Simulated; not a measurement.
System: Ge (space group Fm-3m).

Calculation: plane-wave DFT, scalar-relativistic PAW made under PBE with cores redone for the functional, no dispersion; the given relaxed cell is scaled uniformly, energy at zero smearing counts from the unscaled cell, pressure at the given Fermi-Dirac smearing is positive in compression. All runs: no spin polarisation.

- smearing width: 0.1 eV
- k mesh: 14×14×14

Settings that differ: r2SCAN: wave cutoff 500 eV; PBE: wave cutoff 420 eV; V(given) differs: r2SCAN 18.95 Å³/atom, PBE 19.56 Å³/atom.

What does the calculation give for the pressure against V/V(given), with one curve for each functional? The cases: r2SCAN; PBE.

The fitted equilibrium volumes, smallest first, are r2SCAN 19.04, PBE 19.67 Å³/atom. The fitted bulk moduli, smallest first, are PBE 60.8, r2SCAN 64.6 GPa. For r2SCAN, the pressure falls from 11.85 GPa at V/V(given) 0.88 to −5.70 GPa at 1.12, and changes sign near 1.01. For PBE, the pressure falls from 10.68 GPa at V/V(given) 0.88 to −5.38 GPa at 1.12, and changes sign near 1.00.

r2SCAN:
```csv
V/V(given),pressure (GPa)
0.88,11.85
0.92,7.05
0.96,3.30
1.00,0.34
1.04,-2.07
1.08,-4.05
1.12,-5.70
```

PBE:
```csv
V/V(given),pressure (GPa)
0.88,10.68
0.92,6.43
0.96,3.05
1.00,0.28
1.04,-1.99
1.08,-3.86
1.12,-5.38
```

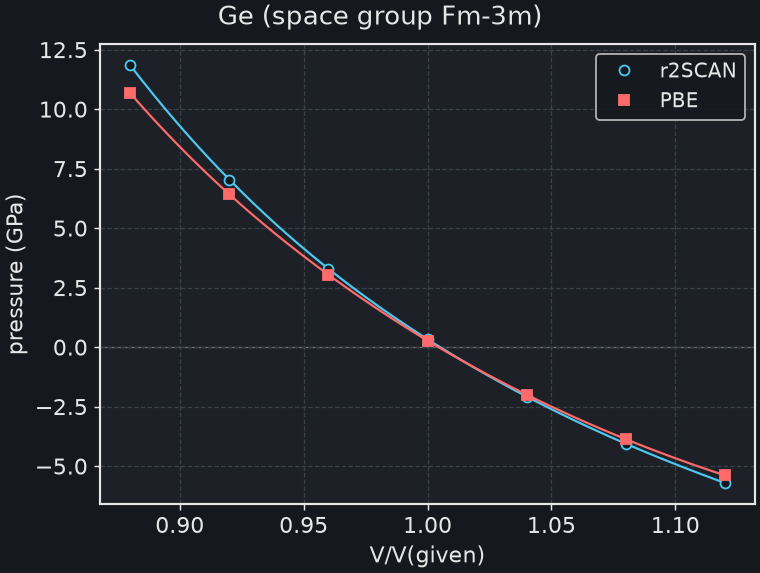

Wall-clock times: PBE equation of state (7 runs), 2.2 to 4 s each; r2SCAN equation of state (7 runs), 3.8 to 5.6 s each. They ran on one thread of Intel Xeon Platinum 8259CL (Skylake/Cascade Lake). The times give a sense of scale, and aren't a controlled comparison. The hosts were shared with other jobs. The program was a development build.
